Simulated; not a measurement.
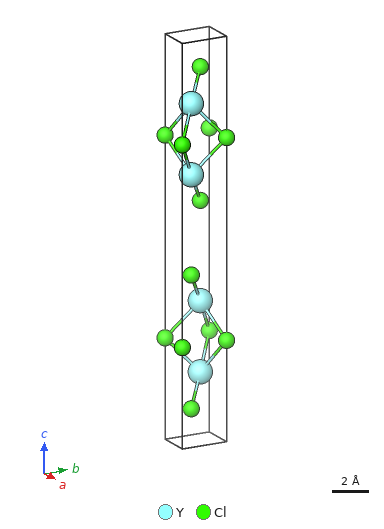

This ball-and-stick model is shown slightly off an axis. Atoms at the boundary of the conventional unit cell (the box) are drawn once for each face, edge or corner they touch. Cell: a = 3.57 Å, b = 3.57 Å, c = 23.14 Å, α = 90.00°, β = 90.00°, γ = 120.00°.

Its origin is a structure type filled with these elements by a generator (whether the compound takes this form wasn't checked). Earlier steps of the study may have refined or changed the cell and positions. An electronic-structure calculation with the program was run on it.

Summary of the structure:

Formula: Y$_{2}$Cl$_{3}$. It is primitive hexagonal, space group P6_3/mmc (No. 194). With Z = 2, the cell contains 4 Y, 6 Cl. The coordination shell of Y holds six Cl in a distorted octahedral arrangement at about 2.7 to 2.9 Å. Cl takes two kinds of site: 2b with six Y in a distorted trigonal prismatic arrangement at about 2.9 Å; 4f with three Y in a trigonal pyramidal arrangement at about 2.7 Å. The contacts within bonding distance build Y2Cl3 layers parallel to (001).

The calculation used DFT PBE, scalar-relativistic, plane waves, PAW, with wavefunction cutoff 420 eV, a 12×12×2 mesh of k-points, Gaussian smearing of 0.1 eV, no spin polarisation.

Is it conducting or gapped at this level?

No gap: in this calculation bands cross the Fermi level.

Predict the Bader charges.

Y +1.33 e; Cl -1.08 to -0.79 e.

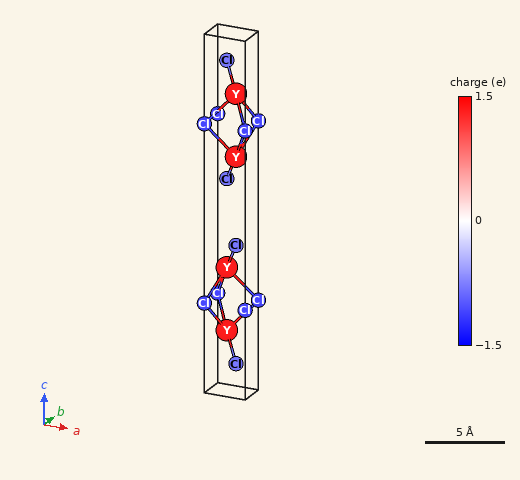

The atoms coloured by those charges. The run's cell of 10 atoms is drawn.

Are forces and stress small enough to call this relaxed?

Yes. All forces vanish to within 0.01 eV/Å. The pressure is 0.0 GPa, close to zero.

Cost: the PBE single point behind this (10 atoms in its input) took 2.3 min of wall time on one thread of Intel Xeon Platinum 8488C (Sapphire Rapids), with a peak memory of 1.4 GiB. The command was `dft run input.yaml --threads 1 --pin off --max-ram 2560MiB --backend cpu --events-out ev --progress --plain --runs-dir out`. The host was shared, so the time is rough. The program was a development build.
